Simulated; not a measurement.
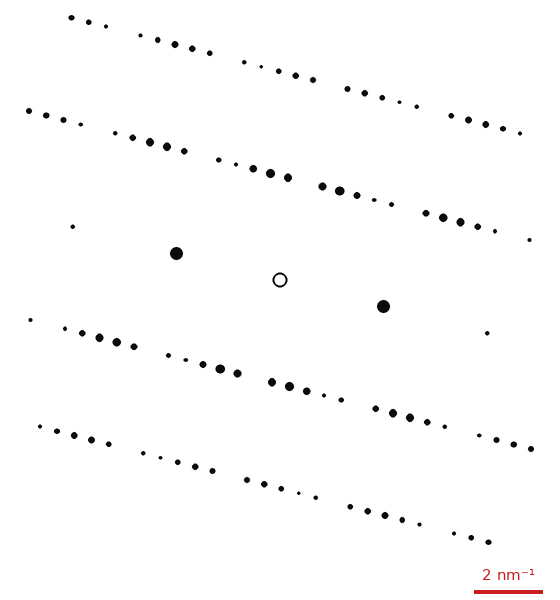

Simulated selected-area electron diffraction pattern (200 kV, kinematic approximation, thin crystal, B = 0.5 Å² for all atoms).

Phase: AlP, space group P6_3mc (No. 186), a = 3.866 Å, c = 18.967 Å (hexagonal axes). Structure: coordinates from a relaxation with DFT PBEsol, scalar-relativistic, plane waves, PAW; the starting structure was generated, so it need not be a known form of this composition.

```cif
data_structure
_symmetry_space_group_name_H-M 'P6_3mc'
_symmetry_Int_Tables_number 186
_cell_length_a 3.8658
_cell_length_b 3.8658
_cell_length_c 18.9674
_cell_angle_alpha 90.000
_cell_angle_beta 90.000
_cell_angle_gamma 120.000
_cell_volume 245.49
loop_
_atom_site_label
_atom_site_type_symbol
_atom_site_symmetry_multiplicity
_atom_site_Wyckoff_symbol
_atom_site_fract_x
_atom_site_fract_y
_atom_site_fract_z
_atom_site_occupancy
Al1 Al 2 a 0.00000 0.00000 0.00001 1
P1 P 2 a 0.00000 0.00000 0.12529 1
Al2 Al 2 b 0.33333 0.66667 0.16672 1
P2 P 2 b 0.33333 0.66667 0.29164 1
Al3 Al 2 b 0.66667 0.33333 0.33321 1
P3 P 2 b 0.66667 0.33333 0.45813 1
```

### Measure the pattern against the scale bar and name the zone.

The spots form a rectangular net whose two shortest vectors correspond to d = 18.97 Å and 3.35 Å, 90.0° apart. They index as 0 0 -1 (itself extinct) and 0 1 0 (itself too weak to see), so the zone axis is [100] (or an equivalent direction of <100>).

### Which reflections of this zone are missing, and why?

A screw axis and a glide plane both extinguish reflections such as 0 0 1, 0 0 3, 0 0 5; reflections such as 0 3 -7, 0 3 -9 are allowed by the space group but vanish because the atoms sit on special positions; reflections such as 0 0 2, 0 0 4, 0 1 0 are allowed by the space group alone, but for these atoms absent or too weak to see. In a thicker crystal double diffraction can put intensity into those places emptied by glide planes or screw axes that lie on the net of the visible spots, but never into those emptied by centring.

### List the strongest reflections.

Strongest reflections with d > 1.30 Å, one of each family (|F|² from tabulated Gaussian fits of the electron scattering factors, times a small damping for the curvature of the Ewald sphere):

```json
{"hkl": "0 0 6", "d (Å)": "3.161", "I (strongest = 100)": "100"}
{"hkl": "0 1 2", "d (Å)": "3.157", "I (strongest = 100)": "25"}
{"hkl": "0 1 8", "d (Å)": "1.935", "I (strongest = 100)": "16"}
{"hkl": "0 1 1", "d (Å)": "3.297", "I (strongest = 100)": "15"}
{"hkl": "0 1 9", "d (Å)": "1.784", "I (strongest = 100)": "15"}
{"hkl": "0 1 3", "d (Å)": "2.959", "I (strongest = 100)": "9"}
```

The PBEsol cell relaxation behind this (12 atoms in its input) took 38 s of wall time on one thread of Intel Xeon 6975P-C (Granite Rapids), with a peak memory of 0.56 GiB. Launch command: `dft run input.yaml --threads 1 --pin off --max-ram 2560MiB --backend cpu --events-out ev --progress --plain --runs-dir out`. The host was shared, and the program was a development build.
